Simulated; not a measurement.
# Calculations on Al$_{32}$H

### Relaxation

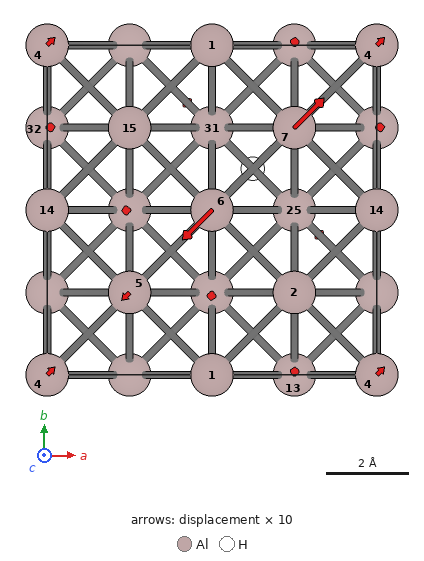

This is a relaxation of a defect cell of composition Al32H. The starting structure is drawn; red arrows show the displacements, 10 times their true length.

A ball-and-stick model of the cell of the calculation, seen along the c axis.

It is an interstitial H in fcc Al. The run prepares the start of a later molecular dynamics calculation, from a guessed geometry.

These are results of DFT PBEsol, scalar-relativistic, plane waves, PAW, not measurements. Settings: plane-wave cutoff 420 eV; k-point mesh 2 × 2 × 2; occupations fermi dirac; smearing width 0.1 eV; no spin polarisation; atoms relaxed in a fixed cell; force threshold 0.08 eV/Å; at most 25 steps.

### Which element moves most?

Aluminium: up to 0.13 Å, against 0.01 Å for hydrogen.

### Describe the change and its energy.

After 2 geometry steps the energy has fallen by 0.309 eV per cell of the calculation. The largest force component left free by the constraints goes from 0.77 to 0.022 eV/Å. The largest moves, 0.13 Å, are those of Al atoms. Largest moves by element: Al 0.13 Å, H 0.01 Å. The cell doesn't change. Some distances before and after: Al–Al 2.864 → 3.076 Å, Al–H 1.735 → 1.874 Å, Al–H 1.752 → 1.882 Å, Al–H 1.768 → 1.890 Å.

Limits of the set-up: the k-point mesh may be coarse for a cell with partly filled bands; the periodic images lie only 8.1 Å apart, so the values are limited by the cell's size.

### Dynamics

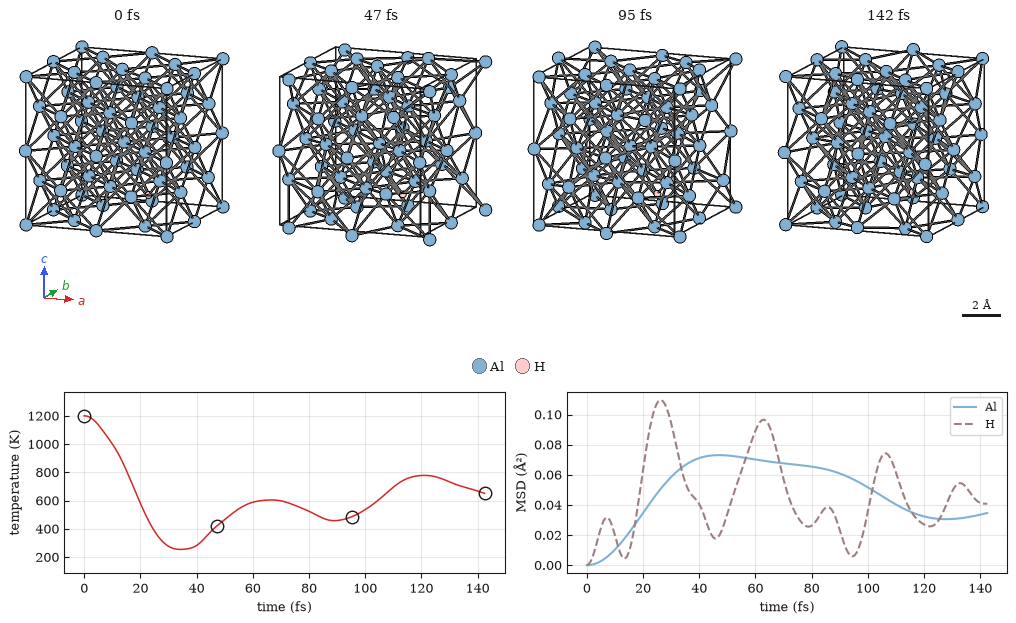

Molecular dynamics of Al with an interstitial H (33 atoms in the cell), 142 fs long. Frames and the history of the run. Style: ball-and-stick. Shown: the simulation cell, slightly off an axis. Bonds to atoms that aren't drawn are left out.

All numbers below come from DFT PBEsol, scalar-relativistic, plane waves, PAW. Set-up: plane-wave cutoff 420 eV; k-point mesh 2 × 2 × 2; Fermi-Dirac smearing 0.1 eV; constant energy (NVE); velocities drawn for 1200 K; time step 0.75 fs.

**What do the frames and curves show?**

Root-mean-square distances from the starting positions over the second half, with the common drift of all atoms taken out: Al 0.22 Å, H 0.20 Å. That is small against the typical shortest distance between atoms in the first frame, about 2.8 Å: the atoms vibrate about their sites and the arrangement holds. Over the second half the temperature averages 624 K (spread ±111 K). The first frame carries almost no forces, so kinetic energy first flows into potential energy: the temperature drops from 1200 to 254 K within 34 fs, and without a thermostat its mean stays below the start. The potential energy still changes at the end, so equilibrium isn't shown. The potential energy in the second half lies on average 72.2 meV per atom above the first frame.

Limits of the set-up: the k-point mesh may be coarse for a cell with partly filled bands; the periodic images lie only 8.1 Å apart, so the values are limited by the cell's size.

Cost: 15 min on 2 threads of Arm Neoverse V2, with other jobs on the host, peak memory 1.1 GiB.

### Dynamics

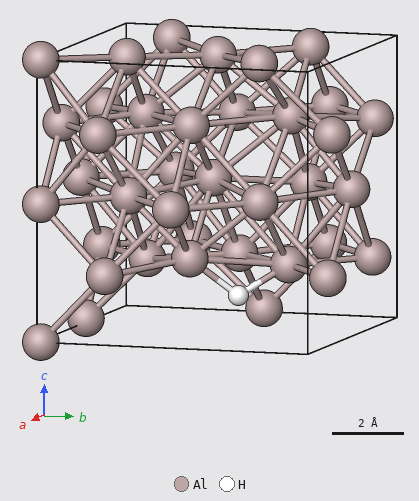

Starting frame of a dynamics run of Al with an interstitial H (33 atoms in the cell). It starts from the last geometry of an earlier run, with fresh velocities. A ball-and-stick model of the simulation cell, seen slightly off an axis. Bonds to atoms that aren't drawn are left out.

Method: DFT PBEsol, scalar-relativistic, plane waves, PAW.

The input:
```yaml
crystal:
  lattice:
    - [8.1, 0.0, 0.0]
    - [0.0, 8.1, 0.0]
    - [0.0, 0.0, 8.1]
  atoms:
    - { symbol: Al, position: [0.49033392, 0.01263625, 0.01934947] }
    - { symbol: Al, position: [0.73863902, 0.24626373, -0.01231898] }
    - { symbol: Al, position: [0.75805044, -0.00498833, 0.23798584] }
    - { symbol: Al, position: [-0.0166221, 0.00886538, -0.00107429] }
    - { symbol: Al, position: [0.24221921, 0.24792155, -0.00927565] }
    - { symbol: Al, position: [0.50100028, 0.50434562, -0.02490712] }
    - { symbol: Al, position: [0.77811992, 0.7480802, -0.00960266] }
    - { symbol: Al, position: [0.26390382, -0.00317856, 0.24942901] }
    - { symbol: Al, position: [0.48251793, 0.23693894, 0.23983802] }
    - { symbol: Al, position: [0.73290153, 0.47625134, 0.28195299] }
    - { symbol: Al, position: [0.50092323, -0.00274043, 0.51997087] }
    - { symbol: Al, position: [0.76414978, 0.25971578, 0.49899541] }
    - { symbol: Al, position: [0.7276175, -0.00014131, 0.74205356] }
    - { symbol: Al, position: [0.00664766, 0.510945, 0.01290308] }
    - { symbol: Al, position: [0.25044981, 0.76335536, -0.01786721] }
    - { symbol: Al, position: [-0.00150312, 0.2493666, 0.244289] }
    - { symbol: Al, position: [0.25773861, 0.50319585, 0.24057586] }
    - { symbol: Al, position: [0.49781526, 0.76375369, 0.24282477] }
    - { symbol: Al, position: [-0.02557683, 0.00576636, 0.48621321] }
    - { symbol: Al, position: [0.24929604, 0.26520627, 0.52209706] }
    - { symbol: Al, position: [0.5001567, 0.48655394, 0.5386182] }
    - { symbol: Al, position: [0.75581924, 0.74263599, 0.49656738] }
    - { symbol: Al, position: [0.24025305, -0.00195561, 0.73712319] }
    - { symbol: Al, position: [0.49048512, 0.234057, 0.75722588] }
    - { symbol: Al, position: [0.7551172, 0.48860293, 0.75739212] }
    - { symbol: Al, position: [0.02819755, 0.75594922, 0.25746954] }
    - { symbol: Al, position: [-0.01539184, 0.489502, 0.48770929] }
    - { symbol: Al, position: [0.25981898, 0.75931779, 0.50389341] }
    - { symbol: Al, position: [-0.00656264, 0.22273524, 0.74253085] }
    - { symbol: Al, position: [0.26068431, 0.49551633, 0.74012017] }
    - { symbol: Al, position: [0.5020661, 0.7742245, 0.77123679] }
    - { symbol: Al, position: [0.02943105, 0.76151984, 0.74701939] }
    - { symbol: H, position: [0.6405007, 0.62563423, 0.14597756] }
basis:
  ecutwfc: 420.0
kpoints:
  mp_grid: { grid: [2, 2, 2] }
hamiltonian:
  xc: pbesol
scf:
  occupations: { method: fermi_dirac, width: 0.1 }
  lower_state_search: "off"
md:
  timestep: 0.75
  n_steps: 300
  ensemble: nvt_langevin
  temperature: 840.0
  initial_velocities: maxwell_boltzmann
  seed: 72779
  friction: 0.02
```

Launched with:
```bash
dft run input.yaml --threads 2 --pin off --max-ram 5120MiB --backend cpu --events-out ev --progress --plain --runs-dir out
```

Question: Predict how the run goes.

Answer: The mean temperature in the second half is 807 K (standard deviation 65 K). The potential energy still changes at the end, so equilibrium isn't shown. The potential energy in the second half lies on average 25.4 meV per atom above the first frame. In the second half of the run the atoms are, in the root-mean-square, this far from where they began (common drift taken out): H 0.45 Å, Al 0.32 Å. Against the typical shortest distance between atoms in the first frame, about 2.7 Å these are wide excursions, but the first-neighbour bonds of the start all hold: the network flexes, or its layers or units shift against each other, without breaking.

Along the run (each row but the first and the last is the mean over the interval that it begins):

```
time (fs)  potential energy (meV/atom)  T (K)
      0.0                          0.0    815
     27.8                          4.2    769
     55.5                         22.0    796
     83.2                         27.3    733
    111.0                         10.8    842
    138.8                         21.2    772
    166.5                         33.5    853
    194.2                         33.1    775
    222.0                         45.1    647
```

The paths of the atoms:

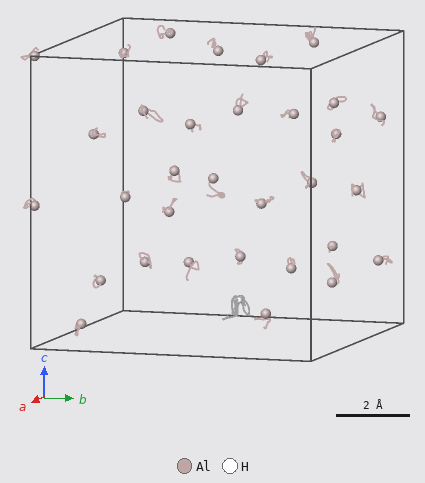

Limits of the set-up: the k-point mesh may be coarse for a cell with partly filled bands; the periodic images lie only 8.1 Å apart, so the values are limited by the cell's size.

Cost: 27 min on 2 threads of Arm Neoverse V2, with other jobs on the host, peak memory 1.2 GiB.
